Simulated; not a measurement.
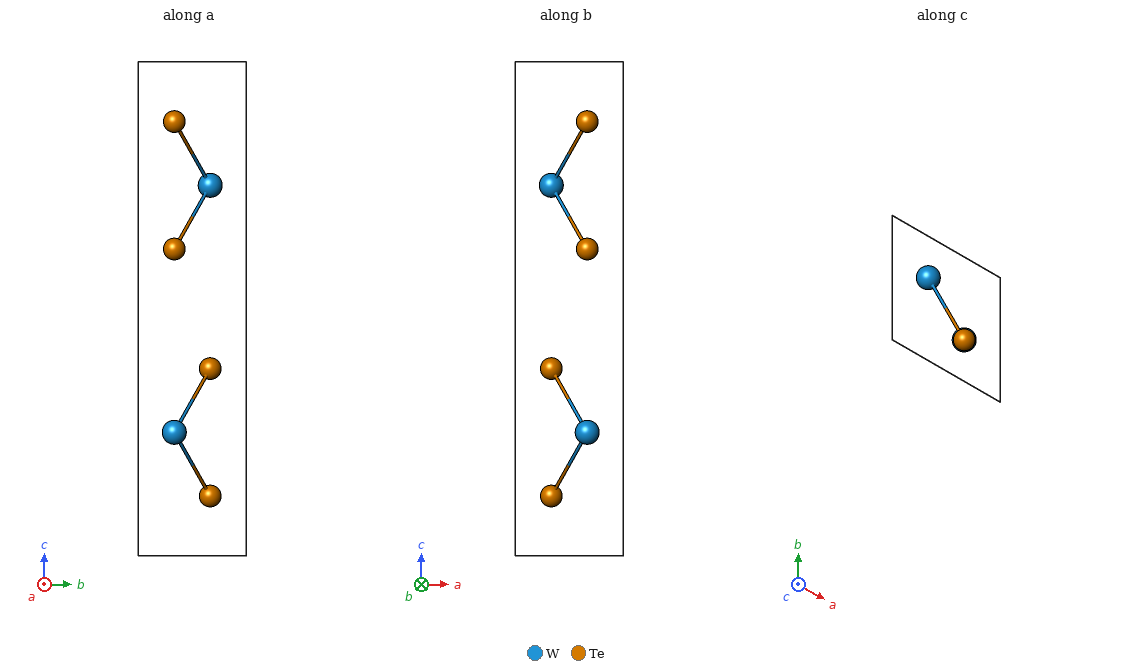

We look at a ball-and-stick model of the crystal along the a axis, along the b axis and along the c axis. The frame is the conventional unit cell; atoms at its boundary are shown with their periodic copies.

Lattice parameters: a = 3.542 Å, b = 3.542 Å, c = 14.068 Å, α = 90.00°, β = 90.00°, γ = 120.00°.

Convert the drawing into a table of Wyckoff sites, with free fractional coordinates to two decimals.

Answer. Space group P6_3/mmc (No. 194).
| atom | site | x | y | z |
| --- | --- | --- | --- | --- |
| W | 2d | 0.3333 | 0.6667 | 0.75 |
| Te | 4f | 0.3333 | 0.6667 | 0.12 |

The structure is a generated cell, made by putting these elements into a known structure type (the compound may or may not exist in this form); no relaxation was done. It was the input of a calculation with the program.

Cost: the run behind this (6 atoms in its input) took 4.4 min (wall time) on 2 threads (processor not recorded). The program was a development build.
